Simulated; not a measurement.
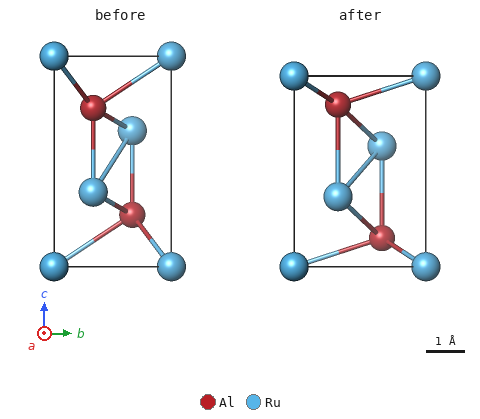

The structure of a crystal of Al₂Ru₃ (a generated structure, set up in P-3m1) (coarse preliminary run) before (left) and after (right) a relaxation, at one scale.

The picture is a ball-and-stick view of the cell of the calculation, seen along the a axis.

These are results of DFT PBE, scalar-relativistic, plane waves, PAW, not measurements. Settings: plane-wave cutoff 420 eV; k-point mesh 6 × 6 × 4; occupations gaussian; smearing width 0.1 eV; no spin polarisation; cell and atoms relaxed; force threshold 0.04 eV/Å; at most 70 steps.

### Summarise the run.

Over 7 accepted moves (9 points after the start) the energy falls by 797 meV per atom. The largest force component goes from 4.9 to 0.025 eV/Å. The pressure goes from 51.53 to 0.29 GPa. At 2 points the geometry stayed and the basis and grid were re-selected for the new cell (energy shift of 6.0 meV per atom at most each time). The largest moves relative to the cell, 0.49 Å, are those of Al atoms. Largest moves by element: Al 0.49 Å, Ru 0.07 Å. The volume changes by +14.3 %, with a = b 3.650 → 4.100 Å (+12.3 %), c 5.675 → 5.140 Å (−9.4 %). Near-neighbour distances that change, for instance: Al–Ru 3.407 → 2.659 Å, Al–Al 3.500 → 2.825 Å, Al–Ru 2.194 → 2.617 Å, Al–Ru 2.268 → 2.481 Å. New near contacts form: Al–Ru (3.41 → 2.66 Å). Bond angles that change, for instance: Al–Ru–Al 92.4° → 110.9°, Al–Ru–Al 87.6° → 69.1°. The space group stays P-3m1 (No. 164). Cost: 33 s on 1 thread of Arm Neoverse V1, with other jobs on the host, peak memory 0.35 GiB.
